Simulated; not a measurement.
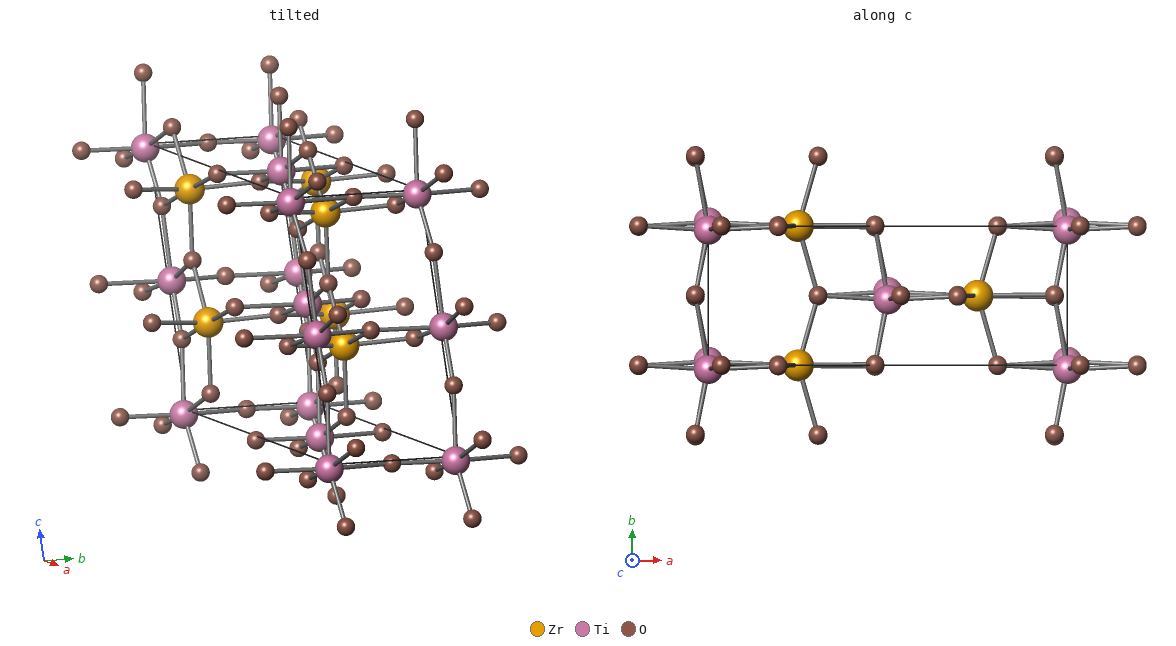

The image is a ball-and-stick drawing of a crystal, viewed slightly off an axis and along the c axis. The lines enclose the conventional unit cell; boundary atoms appear with their images. A few atoms beyond the faces are included.

ZrTiO4, space group Cc (No. 9), a = 10.941 Å, b = 3.948 Å, c = 7.908 Å, α = 90.00°, β = 111.59°, γ = 90.00°. The structure was taken from a structure type filled with these elements by a generator (whether the compound takes this form wasn't checked). Earlier steps of the study, as a rule a relaxation of our own, may have changed the cell and positions, so they can lie some per cent off the listed ones. A calculation with the program used it as input.

This one geometry was computed with an electronic-structure code (DFT, plane waves, PAW) at three levels of theory: PBE+U (U_eff = 4.00 eV on Ti d), r2SCAN and PBE.

Which level gives the highest pressure at this volume, and what does that say about its equilibrium volume?

Answer. Highest: PBE+U (U_eff = 4.00 eV on Ti d) (1.3 GPa), which points to the largest equilibrium volume. Lowest, with the smallest volume: r2SCAN (-3.6 GPa). Levels within 0.5 GPa of each other can't be told apart.

How does the band gap change with the level of theory?

Answer. PBE: a gap of 2.71 eV, indirect; PBE+U (U_eff = 4.00 eV on Ti d): a gap of 3.07 eV, indirect; r2SCAN: a gap of 3.08 eV, indirect.

Collect the results in a table.

Answer.
| level | cutoff (eV) | k-mesh of the run's cell | gap (eV) | pressure (GPa) |
| --- | --- | --- | --- | --- |
| PBE+U (U_eff = 4.00 eV on Ti d) | 420 | 6×6×4 | 3.07 | 1.3 |
| r2SCAN | 500 | 6×6×4 | 3.08 | -3.6 |
| PBE | 420 | 6×6×4 | 2.71 | 0.0 |

Gaps are taken on the k-mesh or band path of each run.

Wall-clock times with 12 atoms in the input: PBE+U single point, 45 s; PBE single point, 49 s; r2SCAN single point, 59 s. They ran on 4 threads of Intel Xeon 6975P-C (Granite Rapids). Launch command: `dft run input.yaml --threads 4 --pin off --max-ram 8192MiB --backend cpu --events-out ev --progress --plain --runs-dir out`. The times give a sense of scale, and aren't a controlled comparison. The hosts were shared with other jobs. The program was a development build.
